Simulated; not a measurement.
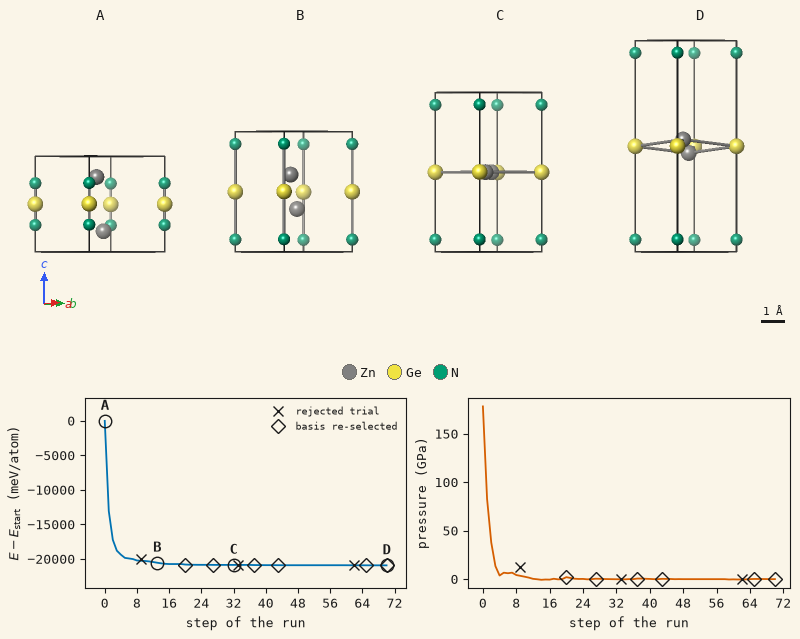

Frames of a relaxation of crystalline Zn2GeN2 (a generated structure, set up in P-3m1) (coarse preliminary run), marked on the history of the run. A ball-and-stick model of the cell of the calculation, seen from a free direction.

Theory: DFT PBE, scalar-relativistic, plane waves, PAW. (plane-wave cutoff 420 eV; k-point mesh 3 × 3 × 4; occupations gaussian; smearing width 0.1 eV; no spin polarisation; cell and atoms relaxed; force threshold 0.04 eV/Å; at most 70 steps)

Question: What happens along the run?

Answer: The largest moves relative to the cell, 2.38 Å, are those of Zn atoms. By element the largest moves are Zn 2.38 Å, N 2.12 Å. Ge stays in place. The volume changes by +35.4 %, with a = b 5.835 → 4.566 Å (−21.8 %), c 4.293 → 9.491 Å (+121.1 %). Some distances before and after: N–N 1.876 → 8.388 Å, Ge–N 0.938 → 4.194 Å, N–N 2.417 → 1.102 Å, Ge–Zn 3.580 → 2.653 Å. New near contacts form, among them: N–N (2.42 → 1.10 Å). Near contacts open, among them: Ge–N (0.94 → 4.19 Å). The space group stays P-3m1 (No. 164). The energy falls by 20918 meV per atom in 61 accepted moves (70 points after the start). The largest force component goes from 230 to 0.027 eV/Å. The pressure goes from 178.35 to 0.05 GPa. The line search rejected the trial steps at points 9, 33, 62 of the run, counted from 0. At 6 points the geometry stayed and the basis and grid were re-selected for the new cell (energy shift of 71.5 meV per atom at most each time). Cost: 9.2 min on 1 thread of Intel(R) Xeon(R) Processor @ 2.50GHz (Skylake/Cascade Lake), with other jobs on the host, peak memory 0.46 GiB. Energy changes below include the shifts from bases selected anew. From step 0 to 13: N atoms move most (0.97 Å), volume +2.9 %, energy −20535 meV per atom. From step 13 to 32: Zn atoms move most (1.02 Å), volume +9.4 %, energy −319 meV per atom. From step 32 to 70: Zn atoms move most (0.30 Å), volume +20.2 %, energy −64.2 meV per atom.

| step | E − E(0), meV/atom | largest force component, eV/Å | pressure, GPa | volume, Å³/atom | note |
| --- | --- | --- | --- | --- | --- |
| 0 | 0.00 | 231.9870 | 178.35 | 25.317 |  |
| 1 | -13058.52 | 94.1887 | 82.85 | 25.672 |  |
| 2 | -17215.07 | 41.6655 | 37.90 | 26.943 |  |
| 3 | -18792.50 | 17.9709 | 13.47 | 27.925 |  |
| 4 | -19368.87 | 9.9090 | 3.75 | 28.062 |  |
| 5 | -19836.18 | 1.7087 | 6.67 | 27.377 |  |
| 6 | -19919.81 | 2.4574 | 6.12 | 27.371 |  |
| 7 | -20008.34 | 0.9663 | 6.69 | 26.927 |  |
| 8 | -20215.38 | 3.5782 | 4.25 | 26.900 |  |
| 9 | -20050.97 | 26.4885 | 12.43 | 26.962 | rejected |
| 10 | -20285.92 | 3.1137 | 2.53 | 27.156 |  |
| 13 | -20534.94 | 1.2330 | -0.11 | 26.047 |  |
| 16 | -20728.74 | 0.5131 | -0.47 | 22.837 |  |
| 19 | -20729.47 | 0.0071 | 0.01 | 22.848 |  |
| 23 | -20839.97 | 0.1557 | 0.20 | 24.405 |  |
| 26 | -20842.38 | 0.0032 | 0.00 | 25.080 |  |
| 29 | -20853.39 | 0.1957 | 0.15 | 26.637 |  |
| 32 | -20853.94 | 0.4908 | -0.09 | 28.508 |  |
| 35 | -20855.51 | 0.0696 | 0.05 | 28.238 |  |
| 38 | -20880.57 | 0.2194 | 0.61 | 28.917 |  |
| 42 | -20888.78 | 0.0113 | 0.01 | 31.150 |  |
| 45 | -20899.40 | 0.1769 | 0.16 | 32.947 |  |
| 48 | -20899.13 | 0.0016 | 0.00 | 33.977 |  |
| 51 | -20899.16 | 0.0004 | 0.00 | 33.957 |  |
| 54 | -20899.16 | 0.0019 | 0.00 | 33.955 |  |
| 57 | -20899.21 | 0.0075 | 0.00 | 33.942 |  |
| 61 | -20905.91 | 0.0480 | -0.33 | 32.911 |  |
| 64 | -20908.27 | 0.0306 | 0.02 | 32.004 |  |
| 67 | -20915.03 | 0.1553 | 0.13 | 33.240 |  |
| 70 | -20918.17 | 0.0269 | 0.05 | 34.267 | same geometry, new basis |
